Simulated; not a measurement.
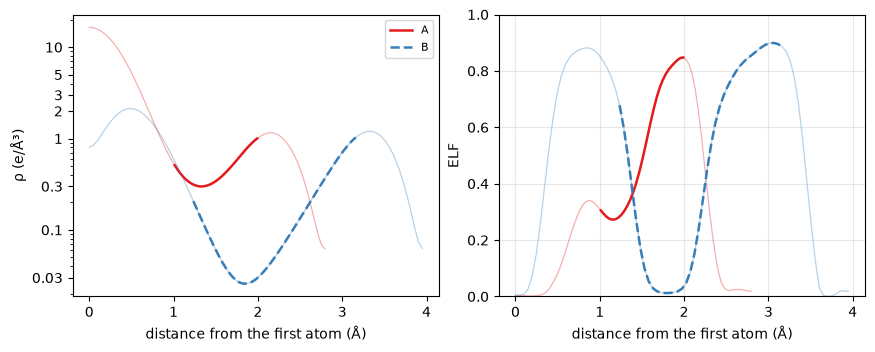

The picture shows: RbSnBr₃. Valence charge density (pseudo) and electron localisation function along straight lines between neighbouring atoms. Thin, pale parts lie inside the atomic spheres.

Space group Pm-3m; started from the cubic perovskite prototype, which need not be the ambient phase; changed on purpose from its base cell (hydrostatic strain -4.0%); computed pressure about 3 GPa in this cell.

Level of theory: DFT, r2SCAN, plane waves, PAW.

In a PAW calculation such maps are meaningful between the atoms, not at the nuclei.

```cif
data_structure
_symmetry_space_group_name_H-M 'P 1'
_symmetry_Int_Tables_number 1
_cell_length_a 5.5873
_cell_length_b 5.5873
_cell_length_c 5.5873
_cell_angle_alpha 90.000
_cell_angle_beta 90.000
_cell_angle_gamma 90.000
_cell_volume 174.42
loop_
_atom_site_label
_atom_site_type_symbol
_atom_site_fract_x
_atom_site_fract_y
_atom_site_fract_z
_atom_site_occupancy
Rb1 Rb 0.00000 0.00000 0.00000 1
Sn1 Sn 0.50000 0.50000 0.50000 1
Br1 Br 0.50000 0.50000 0.00000 1
Br2 Br 0.50000 0.00000 0.50000 1
Br3 Br 0.00000 0.50000 0.50000 1
```

### Which curve belongs to which contact (Rb–Br and Sn–Br)? The first atom named is at distance zero.

Curve A: Sn–Br (2.79 Å): the density is about 0.31 e/Å³ at the midpoint; the ELF is about 0.35 at the midpoint. Curve B: Rb–Br (3.95 Å): ρ at the midpoint is about 0.03 e/Å³; the ELF is about 0 at the midpoint: a largely ionic contact.

Time and hardware: the r2SCAN single point behind this (5 atoms in its input) took 15 s on 2 threads of Arm Neoverse N1, with a peak memory of 0.87 GiB. Launch command: `dft run input.yaml --threads 2 --pin off --max-ram 2211MiB --backend cpu --events-out ev --progress --plain --runs-dir out`. The host was shared with other jobs. The program was a development build.
